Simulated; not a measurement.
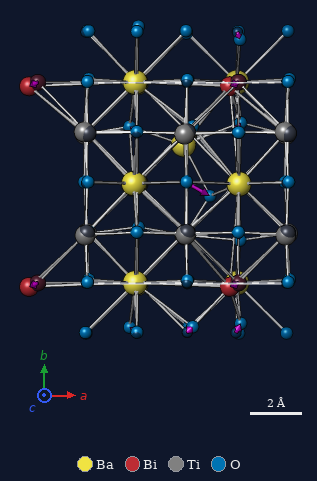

A relaxation of a defect cell of composition Ba$_{8}$BiTi$_{7}$O$_{24}$. The starting structure is drawn faded, the final one solid; purple arrows show the displacements, at their true length.

Style: ball-and-stick. Shown: the cell of the calculation (origin shifted), along the c axis.

The calculation used an electronic-structure code, DFT, PBEsol, PAW, plane waves. Settings: plane-wave cutoff 420 eV; k-point mesh 1 × 1 × 1; mesh shifted by (0.25, 0.25, 0.25); collinear spin; atoms relaxed in a fixed cell; force threshold 0.03 eV/Å; at most 80 steps.

### Describe the change and its energy.

Over 16 geometry steps the energy falls by 9.925 eV per cell of the calculation. The largest force component goes from 8.2 to 0.024 eV/Å. The largest move is that of an O atom, 1.03 Å along [2 −1 0]. By element the largest moves are O 1.03 Å, Ba 0.50 Å, Bi 0.44 Å, Ti 0.17 Å. The cell doesn't change. Among the contacts that change: Ba–O 2.775 → 3.735 Å, Ba–O 2.812 → 3.701 Å, Ba–O 1.956 → 2.574 Å, Bi–O 2.805 → 2.199 Å. Near contacts open: Ba–O (2.77 → 3.74 Å), Ba–O (2.81 → 3.70 Å). Among the angles between lasting bonds that change: Ba–O–Ti 179.4° → 120.1°, Ba–O–Ti 178.3° → 142.6°, Ba–O–Ti 177.9° → 146.4°. The run took 23 s on 1 × NVIDIA GB300 Max-Q with 8 threads of Arm Neoverse-V2, peak memory 1.9 GiB.

Limits of the set-up: the periodic images lie only 7.9 Å apart, so the values are limited by the cell's size.
